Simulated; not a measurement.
Nudged elastic band of Ta$_{16}$H (part 2 of 2)

Continued. System: Ta$_{16}$H (defect cell, 17 atoms in the cell). Method: DFT PBE, scalar-relativistic, plane waves, PAW, no spin polarisation; cutoff 250 eV, 3×3×3 k-mesh, Gaussian smearing of 0.1 eV. One setting was made poor on purpose. It belongs to a series of runs on one base structure; here: band between the two ends.

Geometry of the input (Å; fractional positions):
```
6.6200  0.0000  0.0000
0.0000  6.6200  0.0000
0.0000  0.0000  6.6200
Ta -0.0085  -0.0003  -0.0059
Ta 0.5094  -0.0003  -0.0059
Ta 0.0009  0.4997  0.0007
Ta -0.0004  -0.0003  0.5015
Ta 0.2504  0.2586  0.2551
Ta 0.5000  0.4997  0.0007
Ta 0.5012  -0.0003  0.5015
Ta 0.7504  0.2493  0.2486
Ta 0.0021  0.4997  0.5007
Ta 0.2504  0.7408  0.2552
Ta 0.2504  0.2506  0.7478
Ta 0.4987  0.4997  0.5007
Ta 0.7504  0.7502  0.2486
Ta 0.7504  0.2481  0.7486
Ta 0.2504  0.7489  0.7478
Ta 0.7504  0.7514  0.7485
H  0.2505  -0.0002  0.1245
```

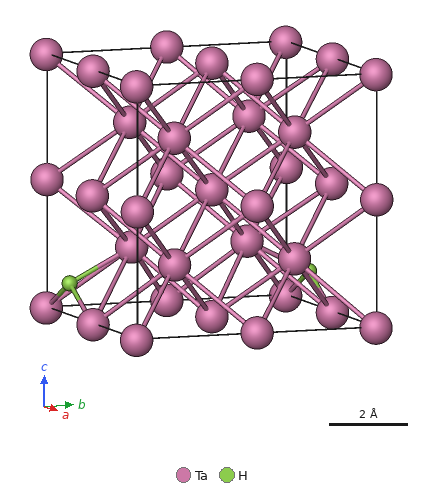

*The structure as given in the input (ball-and-stick view of the cell of the calculation, seen slightly off an axis).*

## Output, continued
```
  k-point 0: bands = ["-48.5929", "-48.5434", "-48.5251", "-48.5120", "-48.4875", "-48.4788", "-48.4764", "-48.4682", "-48.4606", "-48.4595", "-48.4575", "-48.4418", "-48.4263", "-48.4044", "-48.4027", "-48.3576", "-15.7211", "-15.6615", "-15.6610", "-15.6591", "-15.6546", "-15.6510", "-15.3228", "-15.3165", "-15.3136", "-15.2468", "-15.1675", "-15.1604", "-15.1493", "-15.1325", "-15.1090", "-15.1067", "-15.0777", "-15.0760", "-15.0750", "-15.0722", "-15.0704", "-14.9787", "-14.9559", "-14.9389", "-14.9306", "-14.9238", "-14.9215", "-14.9135", "-14.8855", "-14.8833", "-14.8709", "-14.8608", "-14.8571", "-14.8517", "-14.8514", "-14.8465", "-14.8427", "-14.8424", "-14.8316", "-14.5178", "-14.5144", "-14.5110", "-14.5104", "-14.5092", "-14.5015", "-14.5005", "-14.4926", "-14.4885", "10.0813", "11.9719", "14.1601", "14.1827", "14.2015", "14.2231", "14.2232", "14.4518", "14.7493", "14.8212", "14.8341", "14.8509", "14.8619", "14.8644", "14.8749", "16.4942", "16.9666", "16.9865", "17.0336", "17.0396", "17.0482", "17.0992", "17.2957", "17.3157", "17.3479", "17.3502", "17.3750", "17.4401", "17.5111", "17.6051", "17.6312", "17.6569", "17.7590", "19.1127", "19.2375", "19.2723", "19.3322", "19.6385", "19.6733", "19.7049", "19.7445", "19.7526", "19.7924", "19.8212", "19.8321", "19.8462", "19.8519", "19.9006", "20.0146", "20.1444", "20.1850", "20.2106", "20.2240", "20.2254", "21.4598", "21.7220", "21.7492", "21.7541", "21.8121", "22.0514", "22.3392", "22.3679"]
  k-point 1: bands = ["-48.5806", "-48.5541", "-48.5280", "-48.5132", "-48.4967", "-48.4782", "-48.4778", "-48.4642", "-48.4608", "-48.4598", "-48.4570", "-48.4385", "-48.4204", "-48.4046", "-48.3973", "-48.3638", "-15.6421", "-15.5840", "-15.5748", "-15.5720", "-15.5671", "-15.5670", "-15.4170", "-15.3779", "-15.3603", "-15.3461", "-15.3412", "-15.3330", "-15.3098", "-15.2697", "-15.2615", "-15.2613", "-15.1234", "-15.1175", "-15.0514", "-15.0234", "-14.9646", "-14.9474", "-14.9225", "-14.9205", "-14.9110", "-14.8983", "-14.8825", "-14.8800", "-14.8670", "-14.8566", "-14.8490", "-14.8213", "-14.7852", "-14.7497", "-14.7332", "-14.7294", "-14.7257", "-14.6985", "-14.6915", "-14.6062", "-14.5834", "-14.5824", "-14.5735", "-14.5660", "-14.5635", "-14.5567", "-14.5399", "-14.5369", "10.4577", "12.0043", "13.2135", "14.4376", "14.4632", "14.4655", "14.6176", "14.7768", "14.8198", "14.8574", "14.8696", "14.8724", "15.0922", "15.1995", "15.7181", "15.9774", "16.2481", "16.3302", "16.6496", "16.9159", "16.9518", "16.9871", "17.3000", "17.4052", "17.4428", "17.4819", "17.4935", "17.5330", "17.6114", "17.6441", "18.0124", "18.2520", "18.5088", "18.5583", "18.6040", "18.6997", "18.7060", "18.8462", "18.8622", "18.8683", "19.1944", "19.2480", "19.2550", "19.2827", "19.3113", "19.4081", "19.5668", "19.6485", "20.4367", "20.4507", "20.6054", "20.6309", "20.6603", "21.0724", "21.0930", "21.4812", "21.7588", "21.8367", "21.8540", "21.8676", "22.6188", "22.6808"]
  k-point 2: bands = ["-48.5829", "-48.5433", "-48.5319", "-48.5228", "-48.4957", "-48.4765", "-48.4732", "-48.4664", "-48.4639", "-48.4626", "-48.4436", "-48.4419", "-48.4243", "-48.4062", "-48.3966", "-48.3631", "-15.6317", "-15.5891", "-15.5864", "-15.5680", "-15.5642", "-15.5625", "-15.4099", "-15.3858", "-15.3778", "-15.3368", "-15.3340", "-15.3268", "-15.3123", "-15.2689", "-15.2663", "-15.2587", "-15.1180", "-15.1066", "-15.0584", "-15.0420", "-14.9750", "-14.9424", "-14.9376", "-14.9246", "-14.8912", "-14.8886", "-14.8859", "-14.8741", "-14.8697", "-14.8630", "-14.8530", "-14.7944", "-14.7930", "-14.7455", "-14.7414", "-14.7292", "-14.7277", "-14.7005", "-14.6999", "-14.6077", "-14.5838", "-14.5784", "-14.5696", "-14.5688", "-14.5660", "-14.5559", "-14.5414", "-14.5309", "10.5256", "12.0695", "13.2428", "14.4107", "14.4501", "14.4743", "14.4851", "14.8211", "14.8260", "14.8445", "14.8696", "14.8755", "15.1039", "15.1586", "15.6206", "16.0709", "16.0747", "16.3481", "16.8104", "16.8762", "16.8794", "16.9823", "17.0675", "17.3919", "17.3989", "17.4450", "17.4725", "17.6044", "17.6179", "17.6443", "18.1642", "18.2315", "18.3934", "18.5713", "18.6092", "18.6325", "18.6555", "18.8476", "18.8523", "18.9033", "19.2358", "19.2547", "19.2732", "19.2898", "19.4328", "19.4481", "19.5837", "19.6122", "20.3930", "20.5128", "20.6149", "20.6345", "20.6771", "21.0632", "21.1074", "21.6082", "21.7729", "21.8593", "21.8717", "21.8922", "22.5884", "22.6396"]
  k-point 13: bands = ["-48.5659", "-48.5517", "-48.5334", "-48.5195", "-48.5075", "-48.4899", "-48.4832", "-48.4701", "-48.4569", "-48.4517", "-48.4463", "-48.4371", "-48.4148", "-48.4011", "-48.3962", "-48.3697", "-15.5486", "-15.5089", "-15.4981", "-15.4609", "-15.4510", "-15.4312", "-15.4243", "-15.4142", "-15.4033", "-15.3955", "-15.3544", "-15.3406", "-15.3301", "-15.3140", "-15.2320", "-15.2083", "-15.1950", "-15.1893", "-15.1747", "-15.1682", "-15.1398", "-15.1167", "-15.1067", "-14.9790", "-14.9529", "-14.8500", "-14.8193", "-14.8027", "-14.8007", "-14.7912", "-14.7878", "-14.7713", "-14.7623", "-14.7301", "-14.7263", "-14.7228", "-14.6722", "-14.6680", "-14.6530", "-14.6419", "-14.5925", "-14.5825", "-14.5760", "-14.5719", "-14.5693", "-14.5560", "-14.5521", "-14.5314", "10.9727", "12.6732", "13.6201", "13.6592", "14.0309", "14.4575", "14.4645", "15.0207", "15.6428", "15.6655", "15.7420", "15.8439", "15.8797", "16.0183", "16.1397", "16.2166", "16.2395", "16.4031", "16.4788", "16.5131", "16.8961", "17.0741", "17.1620", "17.2520", "17.2958", "17.4062", "17.4714", "17.4910", "17.5054", "17.5626", "17.6588", "17.7059", "17.7701", "17.8220", "17.8793", "17.8911", "17.9162", "17.9320", "17.9777", "18.0140", "18.0520", "18.1198", "18.3054", "18.3266", "18.3524", "18.3706", "18.4417", "19.3147", "21.2454", "21.3713", "21.5164", "21.5430", "21.5919", "21.6860", "21.6997", "21.7133", "21.7595", "21.8053", "22.2362", "22.2999", "22.4229", "22.4795"]
this run last wrote the band of iteration 4 to [file]
--- NEB band (5 images, 4 band iterations, 96 SCF iterations) ---
  forward barrier  = 0.191708 eV
  backward barrier = 0.191718 eV
  lagrangian_above_aufbau_ev (what the smearing adds, to first order; not taken off the barriers): saddle image -0.089936 eV, end points -0.097676 and -0.097684 eV
  climbing image's point = of an order that was not read
  energies are F+E_penalty+E_count in eV, relative to image 0
  image     s (Å)  Δ vs image 0  max|band force component| (eV/Å)
      0    0.0000      0.000000                                 —
      1    0.2932      0.098353                          1.396e-2
  *   2    0.5866      0.191708                          1.309e-2
      3    0.8795      0.098791                          1.375e-2
      4    1.1721     -0.000010                                 —
  climbing-image geometry (image 2):
  cell:  # Å, volume = 290.1175 Å³
    - [6.62, 0.0, 0.0]
    - [0.0, 6.62, 0.0]
    - [0.0, 0.0, 6.62]
  atoms:
    - { symbol: Ta, position: [-0.00850088338344491, 0.00018798151940973228, -0.008884279254403693] }
    - { symbol: Ta, position: [0.5014030408470146, 0.00018884871623345563, -0.001590099808297625] }
    - { symbol: Ta, position: [-0.0009712184277265306, 0.5001903770972792, -0.0013566727778561924] }
    - { symbol: Ta, position: [-0.001211746764924819, 0.000188786297868501, 0.501017587004067] }
    - { symbol: Ta, position: [0.25361350602484106, 0.26546655668478303, 0.25322485460394045] }
    - { symbol: Ta, position: [0.5005498483962947, 0.5001904958775356, 0.0001446174563770816] }
    - { symbol: Ta, position: [0.5009905442803851, 0.00018922504200215328, 0.5006045087816349] }
    - { symbol: Ta, position: [0.7493442606354859, 0.2496482529716908, 0.2488666850300154] }
    - { symbol: Ta, position: [0.0005307276839104497, 0.5001905916594444, 0.5001638861045794] }
    - { symbol: Ta, position: [0.25361475970832276, 0.7349082748596076, 0.2532253225808096] }
    - { symbol: Ta, position: [0.24924829424996015, 0.24964682883573333, 0.7489626561686484] }
    - { symbol: Ta, position: [0.5018088994826887, 0.5001895018928147, 0.5014205930993095] }
    - { symbol: Ta, position: [0.7493432811520329, 0.750728266508815, 0.248867226014266] }
    - { symbol: Ta, position: [0.7485941486845736, 0.24653992767693872, 0.7482106453360843] }
    - { symbol: Ta, position: [0.24924939983919567, 0.7507297894291349, 0.7489615124319021] }
    - { symbol: Ta, position: [0.7485943134726522, 0.7538443294347842, 0.7482105757330563] }
    - { symbol: H, position: [0.19220955911873838, 0.00018747549592470898, 0.19178673149586645] }
```

## The last band as extended XYZ (Å, eV, eV/Å)
```
17
Lattice="6.6200 0.0000 0.0000 0.0000 6.6200 0.0000 0.0000 0.0000 6.6200" Properties=species:S:1:pos:R:3:forces:R:3 image=0 energy=-158930.03718
Ta   -0.0565   -0.0018   -0.0388    0.0240   0.0001   0.0169
Ta    3.3720   -0.0017   -0.0390   -0.0224   0.0000   0.0164
Ta    0.0057    3.3083    0.0046   -0.0101  -0.0005  -0.0175
Ta   -0.0027   -0.0017    3.3197   -0.0084  -0.0004  -0.0166
Ta    1.6576    1.7121    1.6890    0.0002  -0.0223  -0.0176
Ta    3.3097    3.3083    0.0045    0.0097   0.0000  -0.0175
Ta    3.3180   -0.0017    3.3198    0.0082  -0.0004  -0.0168
Ta    4.9676    1.6501    1.6458    0.0003   0.0114   0.0169
Ta    0.0137    3.3083    3.3148   -0.0199   0.0000  -0.0097
Ta    1.6576    4.9043    1.6891    0.0004   0.0253  -0.0187
Ta    1.6576    1.6589    4.9505    0.0002   0.0066   0.0172
Ta    3.3013    3.3083    3.3149    0.0223  -0.0001  -0.0100
Ta    4.9676    4.9665    1.6458   -0.0002  -0.0113   0.0173
Ta    4.9678    1.6423    4.9554   -0.0006   0.0202   0.0094
Ta    1.6576    4.9577    4.9504    0.0002  -0.0067   0.0174
Ta    4.9677    4.9743    4.9554   -0.0005  -0.0204   0.0097
H     1.6583   -0.0016    0.8239   -0.0035  -0.0016   0.0033
17
Lattice="6.6200 0.0000 0.0000 0.0000 6.6200 0.0000 0.0000 0.0000 6.6200" Properties=species:S:1:pos:R:3:forces:R:3 image=1 energy=-158929.93882
Ta   -0.0574   -0.0002   -0.0501   -0.0172   0.0000   0.0346
Ta    3.3206   -0.0002   -0.0118   -0.0145   0.0000   0.0095
Ta   -0.0015    3.3098   -0.0113   -0.0095   0.0000   0.0257
Ta   -0.0080   -0.0002    3.3191   -0.0192   0.0000   0.0290
Ta    1.6653    1.7463    1.6876   -0.0513  -0.0098   0.0392
Ta    3.3134    3.3098   -0.0019   -0.0285   0.0000   0.0158
Ta    3.3193   -0.0002    3.3134   -0.0145   0.0000   0.0293
Ta    4.9664    1.6508    1.6423   -0.0109   0.0016   0.0121
Ta    0.0077    3.3098    3.3120   -0.0209   0.0000   0.0224
Ta    1.6653    4.8732    1.6876   -0.0513   0.0099   0.0392
Ta    1.6557    1.6545    4.9524   -0.0169   0.0061   0.0146
Ta    3.3226    3.3098    3.3161   -0.0365   0.0000   0.0152
Ta    4.9664    4.9688    1.6423   -0.0109  -0.0015   0.0121
Ta    4.9588    1.6329    4.9539   -0.0167  -0.0018   0.0214
Ta    1.6557    4.9651    4.9524   -0.0170  -0.0061   0.0147
Ta    4.9588    4.9866    4.9539   -0.0167   0.0017   0.0214
H     1.4848   -0.0002    1.0568    0.3523   0.0000  -0.3563
17
Lattice="6.6200 0.0000 0.0000 0.0000 6.6200 0.0000 0.0000 0.0000 6.6200" Properties=species:S:1:pos:R:3:forces:R:3 image=2 energy=-158929.84547
Ta   -0.0563    0.0012   -0.0588   -0.0083   0.0001  -0.0082
Ta    3.3193    0.0013   -0.0105    0.0053   0.0000  -0.0054
Ta   -0.0064    3.3113   -0.0090   -0.0036  -0.0001  -0.0036
Ta   -0.0080    0.0013    3.3167   -0.0050   0.0000   0.0055
Ta    1.6789    1.7574    1.6763   -0.0012   0.0131  -0.0007
Ta    3.3136    3.3113    0.0010   -0.0011  -0.0001  -0.0041
Ta    3.3166    0.0013    3.3140    0.0083   0.0000   0.0085
Ta    4.9607    1.6527    1.6475    0.0044   0.0077   0.0007
Ta    0.0035    3.3113    3.3111   -0.0041  -0.0001  -0.0010
Ta    1.6789    4.8651    1.6764   -0.0012  -0.0129  -0.0007
Ta    1.6500    1.6527    4.9581    0.0009   0.0077   0.0041
Ta    3.3220    3.3113    3.3194    0.0026  -0.0001   0.0030
Ta    4.9607    4.9698    1.6475    0.0045  -0.0075   0.0007
Ta    4.9557    1.6321    4.9532   -0.0007  -0.0005  -0.0008
Ta    1.6500    4.9698    4.9581    0.0008  -0.0076   0.0042
Ta    4.9557    4.9904    4.9532   -0.0008   0.0001  -0.0009
H     1.2724    0.0012    1.2696   -0.0008   0.0000  -0.0013
17
Lattice="6.6200 0.0000 0.0000 0.0000 6.6200 0.0000 0.0000 0.0000 6.6200" Properties=species:S:1:pos:R:3:forces:R:3 image=3 energy=-158929.93839
Ta   -0.0487    0.0027   -0.0610    0.0349   0.0000  -0.0175
Ta    3.3206    0.0027   -0.0115    0.0288   0.0000  -0.0193
Ta   -0.0098    3.3127   -0.0051    0.0257   0.0000  -0.0095
Ta   -0.0103    0.0027    3.3170    0.0101   0.0000  -0.0147
Ta    1.6890    1.7494    1.6618    0.0394  -0.0099  -0.0512
Ta    3.3135    3.3127    0.0041    0.0223   0.0000  -0.0207
Ta    3.3149    0.0027    3.3157    0.0291   0.0000  -0.0144
Ta    4.9539    1.6574    1.6521    0.0144   0.0064  -0.0168
Ta   -0.0004    3.3127    3.3098    0.0157   0.0000  -0.0283
Ta    1.6890    4.8761    1.6618    0.0394   0.0099  -0.0512
Ta    1.6438    1.6537    4.9629    0.0121   0.0016  -0.0111
Ta    3.3176    3.3127    3.3190    0.0149   0.0000  -0.0362
Ta    4.9539    4.9681    1.6521    0.0144  -0.0064  -0.0168
Ta    4.9554    1.6359    4.9552    0.0214  -0.0016  -0.0168
Ta    1.6438    4.9717    4.9629    0.0121  -0.0016  -0.0111
Ta    4.9554    4.9896    4.9552    0.0214   0.0016  -0.0168
H     1.0589    0.0027    1.4806   -0.3560   0.0001   0.3524
17
Lattice="6.6200 0.0000 0.0000 0.0000 6.6200 0.0000 0.0000 0.0000 6.6200" Properties=species:S:1:pos:R:3:forces:R:3 image=4 energy=-158930.03719
Ta   -0.0386    0.0041   -0.0611    0.0178   0.0005   0.0223
Ta    3.3202    0.0042   -0.0074   -0.0165   0.0000  -0.0076
Ta    0.0052    3.3142    0.0011   -0.0194  -0.0003  -0.0093
Ta   -0.0385    0.0041    3.3671    0.0182   0.0002  -0.0238
Ta    1.6896    1.7182    1.6531   -0.0176  -0.0220  -0.0006
Ta    3.3151    3.3142    0.0092   -0.0088   0.0004  -0.0202
Ta    3.3202    0.0042    3.3135   -0.0168  -0.0002   0.0073
Ta    4.9510    1.6647    1.6530    0.0158   0.0081   0.0003
Ta    0.0051    3.3142    3.3050   -0.0187   0.0003   0.0090
Ta    1.6895    4.9105    1.6531   -0.0172   0.0210  -0.0002
Ta    1.6460    1.6561    4.9630    0.0195   0.0097   0.0006
Ta    3.3152    3.3142    3.2971   -0.0091   0.0002   0.0184
Ta    4.9509    4.9636    1.6530    0.0163  -0.0071   0.0004
Ta    4.9559    1.6482    4.9630    0.0092   0.0199   0.0002
Ta    1.6461    4.9722    4.9631    0.0176  -0.0090  -0.0001
Ta    4.9559    4.9800    4.9630    0.0091  -0.0189   0.0004
H     0.8251    0.0048    1.6526    0.0005  -0.0027   0.0028
```

## Key numbers

| quantity | value |
| --- | --- |
| outcome | converged |
| highest image above the start | 0.192 eV |
| highest image above the end | 0.192 eV |
| electrons treated | 209 |
| hardware | 4 threads of Intel Xeon @ 2.50GHz (Skylake/Cascade Lake), 16 GiB of memory available, shared host |
| wall time | 97 s (CPU time 5 min) |
| peak memory | 1.2 GiB |

## Notes

The program warns: the cutoff is below the recommended one. A deliberately poor setting: low cutoff. Spin–orbit coupling is left out, which matters for Ta. Whether the highest image is a saddle point, and of what order, was not checked.
